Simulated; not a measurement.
System: Cs3Bi, space group Fm-3m (No. 225), 4 atoms in the cell.

Space group Fm-3m (No. 225). a = 9.360 Å, b = 9.360 Å, c = 9.360 Å, α = 90.00°, β = 90.00°, γ = 90.00°
```json
{"atom": "Cs", "site": "8c", "symmetry": "-43m", "x": "0.2500", "y": "0.7500", "z": "0.7500"}
{"atom": "Cs", "site": "4b", "symmetry": "m-3m", "x": "0.5000", "y": "0.0000", "z": "0.0000"}
{"atom": "Bi", "site": "4a", "symmetry": "m-3m", "x": "0.0000", "y": "0.0000", "z": "0.0000"}
```

DFT, PBE0, plane waves, PAW, no spin polarisation, 4×4×4 k mesh, 420 eV cutoff.

Predict the main features of the density of states.

There is a gap; over the k points computed it is 1.36 eV (indirect; the smallest direct gap is 1.76 eV). The upper group of valence states starts about 1.1 eV under the valence-band top, with a gap beneath it; it holds about 6 electrons a cell. Within the window shown, the tallest peak of the filled states lies 0.3 eV under the valence-band top, at about 7.8 states per eV and cell.

Spin-orbit coupling is left out, which matters for Bi.

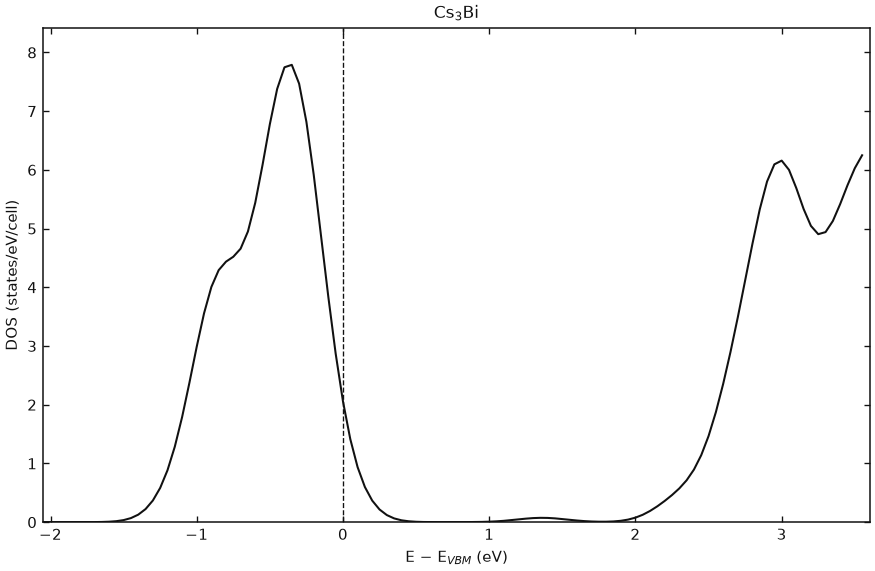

Density of states. Energies are counted from the top of the valence band. The curve is built from the levels of the k mesh with Gaussians 0.4 eV wide, which also blur the band edges.

The PBE0 single point behind this (4 atoms in its input) needed 1.9 min (wall time) on 2 threads of Intel Xeon 6975P-C (Granite Rapids). Launch command: `dft run input.yaml --threads 2 --pin off --max-ram 2211MiB --backend cpu --events-out ev --progress --plain --runs-dir out`. The host was shared, so the time is rough. The program was a development build.
